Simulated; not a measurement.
## Electronic structure of YF$_{3}$ in real space

```
Y F
1.0
     0.01507    0.08731   -5.65213
     0.07537    5.68253   -0.08731
     5.70034    0.07537   -0.01507
Y F
3 9
Direct
  0.00216 0.50635 0.49942
  0.49811 0.50829 0.99699
  0.49884 0.00037 0.50173
  0.49989 0.49367 0.49951
  0.74093 0.24490 0.25629
  0.75183 0.24789 0.75135
  0.75543 0.75413 0.74633
  0.74983 0.75254 0.24086
  0.24821 0.74703 0.25561
  0.25005 0.74925 0.74128
  0.24285 0.25254 0.75262
  0.24962 0.24708 0.25966
```

Space group P1; a generated structure, not necessarily the stable one; not relaxed (largest force 0.6 eV/Å); computed pressure about −11 GPa in this cell.

Theory: DFT, PAW plane waves, PBE.

Core electrons are frozen (PAW), and the valence fields are smoothed inside the atomic spheres.

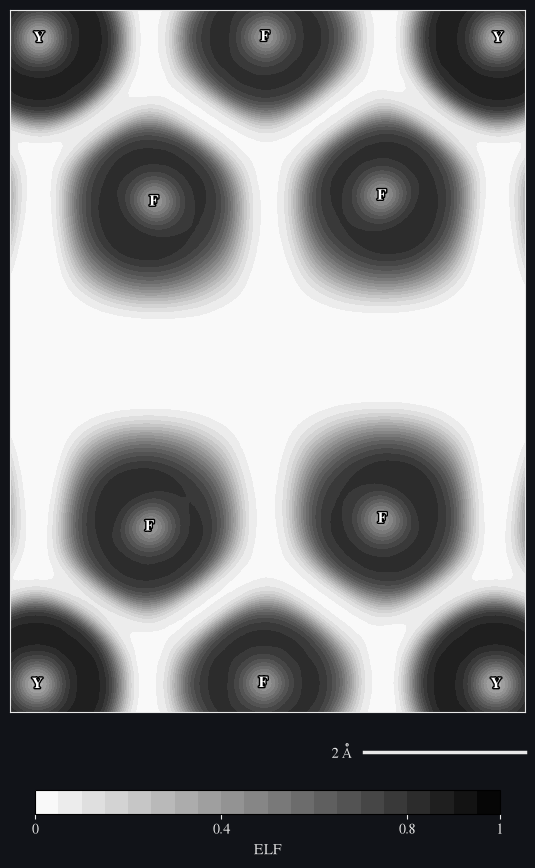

Figure 1. ELF on the (101) plane of the conventional cell.

> Interpret the plot.

The section cuts through Y and F sites. Y–F (2.40 Å): the ELF is about 0.10 at the midpoint (a closed-shell, largely ionic contact). The features right at Y lie inside the PAW spheres, where the map follows smoothed inner orbitals and isn't to be read closely.

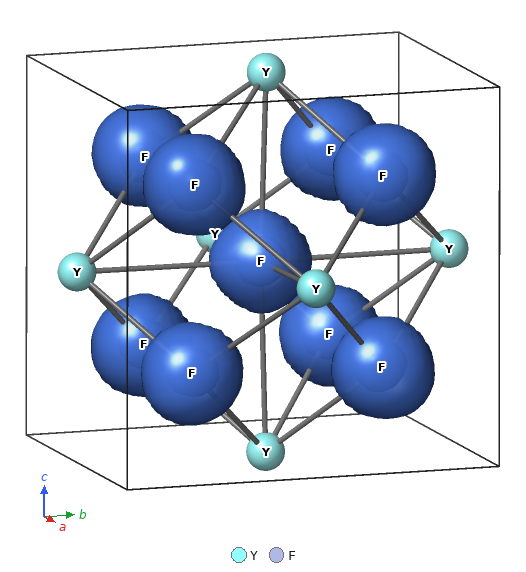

Figure 2. Isosurface of the electron localisation function at 0.75 (blue), seen at an oblique angle. Core shells are left out. Sticks mark near contacts.

> Where are the electrons localised?

The ELF exceeds this value in nine regions wrapped around F (the valence shell of each), counted in one cell of 12 atoms. Any copies at cell faces, edges or corners count once. Along the contacts the grid gives the following. Y–F (2.38 Å): the ELF is about 0.10 at the midpoint (a largely ionic contact). Y–F (2.42 Å): the ELF is about 0.10 at the midpoint: a largely ionic contact.

> Does the calculation give a band gap?

It is gapped, with a Kohn–Sham gap of 4.7 eV at the computed k-points, an upper bound to the gap of this method.

Run time: the run behind this (12 atoms in its input) took 20 s of wall time on 2 threads (processor not recorded). The program was a development build.
